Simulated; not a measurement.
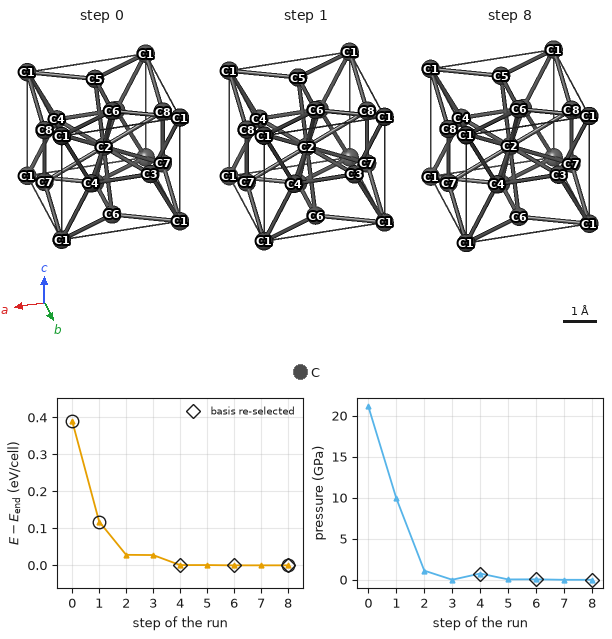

Frames of a relaxation of crystalline C (a generated structure, set up in Pm-3n), marked on the history of the run. Style: ball-and-stick. Shown: the cell of the calculation, from a free direction.

Phase: A15.

All numbers below come from DFT, RPBE, plane waves (420 eV) with PAW, scalar-relativistic.

Input file:
```yaml
crystal:
  lattice:
    - [3.7546000832, 0.0, 0.0]
    - [0.0, 3.7546000832, 0.0]
    - [0.0, 0.0, 3.7546000832]
  atoms:
    - { symbol: C, position: [0.0, 0.0, 0.0] }
    - { symbol: C, position: [0.5, 0.5, 0.5] }
    - { symbol: C, position: [0.25, 0.0, 0.5] }
    - { symbol: C, position: [0.75, 0.0, 0.5] }
    - { symbol: C, position: [0.5, 0.25, 0.0] }
    - { symbol: C, position: [0.5, 0.75, 0.0] }
    - { symbol: C, position: [0.0, 0.5, 0.25] }
    - { symbol: C, position: [0.0, 0.5, 0.75] }
hamiltonian:
  xc: rpbe
  pseudopotentials:
    kind: paw
    paw:
      C: "pseudopotentials/C.paw"
basis:
  ecutwfc: 420
  fft_grid_basis: typed
kpoints:
  mp_grid: { grid: [7, 7, 7], shift: [0, 0, 0] }
magnetization:
  spin_polarized: false
scf:
  occupations: { method: fermi_dirac, width: 0.1 }
relax:
  max_steps: 60
  f_tol: 0.01
  cell: {}
output:
  write_density: true
  write_potential: true
  elf: true
  volumetric_format: npy
```

Run as
```bash
dft run input.yaml --threads 4 --pin off --max-ram 8192MiB --backend cpu --events-out ev --progress --plain --runs-dir out
```

**What happens along the run?**

No atom moves by more than 0.005 Å relative to the cell. The volume changes by +12.3 %, with a = b = c 3.755 → 3.902 Å (+3.9 %). Near-neighbour distances that change, for instance: C1–C3 2.099 → 2.182 Å, C3–C4 1.877 → 1.951 Å. The space group stays Pm-3n (No. 223). Over 5 accepted moves (8 points after the start) the energy falls by 0.391 eV per cell of the calculation. All forces vanish by symmetry, so only the cell relaxes. Pressure: 21.14 GPa at the start and 0.00 GPa at the end. The SCF was repeated 3 times at an unchanged geometry on a basis and grid sized afresh for the cell, which shifted the energy by 27.1 meV per cell of the calculation at most. Energy changes below include the shifts from bases selected anew. From step 0 to 1: volume +5.5 %, energy −0.272 eV per cell of the calculation. From step 1 to 8: volume +6.4 %, energy −0.118 eV per cell of the calculation.

```csv
step,"E − E(0), meV/atom","pressure, GPa","volume, Å³/atom",note
0,0.00,21.14,6.616,
1,-34.05,9.94,6.980,
2,-45.31,1.12,7.339,
3,-45.38,0.01,7.390,
4,-48.77,0.77,7.390,"same geometry, new basis"
5,-48.76,0.05,7.426,
6,-48.87,0.06,7.426,"same geometry, new basis"
7,-48.86,0.00,7.429,
8,-48.86,0.00,7.429,"same geometry, new basis"
```

Run time: the RPBE relaxation behind this (8 atoms in its input) took 4.4 s on 4 threads of Arm Neoverse V1, with a peak memory of 0.34 GiB. The host was shared, so the time is rough. The program was a development build.
